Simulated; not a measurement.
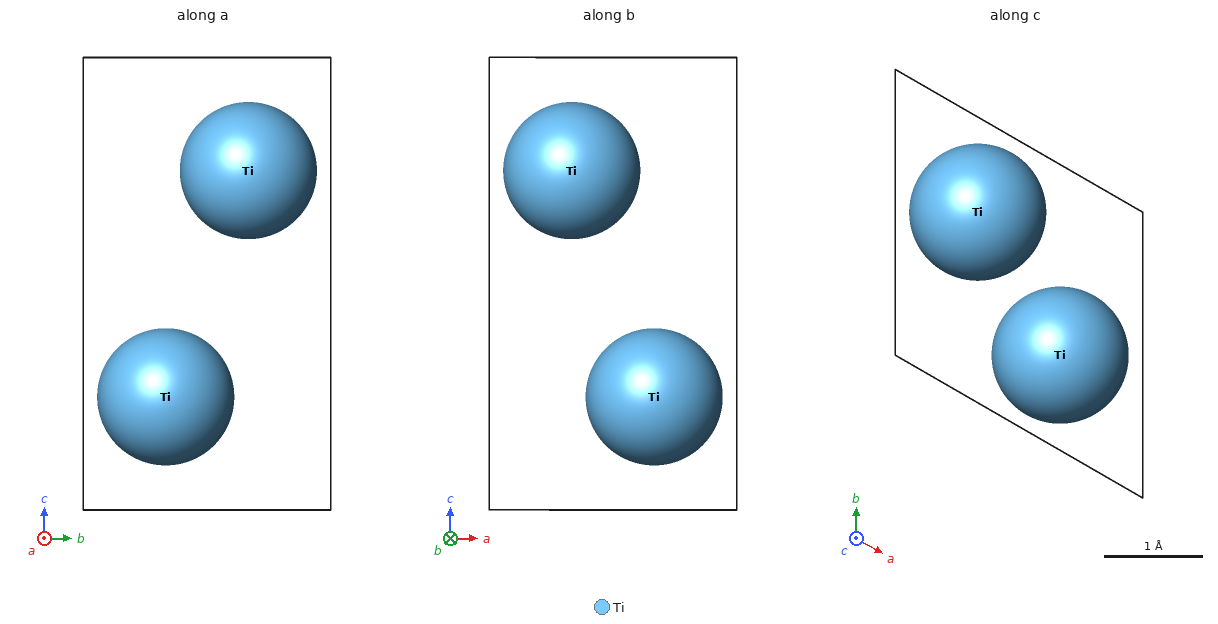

The crystal in a spheres-only representation, seen along the a axis, along the b axis and along the c axis. The unit cell is outlined; an atom on or near a face, edge or corner is repeated at each equivalent position.

Lattice parameters: a = 2.9387 Å, b = 2.9397 Å, c = 4.6551 Å, α = 89.986°, β = 90.028°, γ = 119.988°.

From the views, write a CIF in P1 with every atom of the cell.

```cif
data_structure
_symmetry_space_group_name_H-M 'P 1'
_symmetry_Int_Tables_number 1
_cell_length_a 2.9387
_cell_length_b 2.9397
_cell_length_c 4.6551
_cell_angle_alpha 89.986
_cell_angle_beta 90.028
_cell_angle_gamma 119.988
_cell_volume 34.83
loop_
_atom_site_label
_atom_site_type_symbol
_atom_site_fract_x
_atom_site_fract_y
_atom_site_fract_z
_atom_site_occupancy
Ti1 Ti 0.3331 0.6669 0.7500 1
Ti2 Ti 0.6661 0.3331 0.2500 1
```

Its origin is a structure type filled with this element by a generator (whether the element takes this form wasn't checked). The structure drawn was relaxed with DFT, PBE, plane waves (420 eV) with PAW, scalar-relativistic.

Cost: the PBE relaxation behind this (2 atoms in its input) took 9 min on one thread (processor not recorded). The program was a development build.
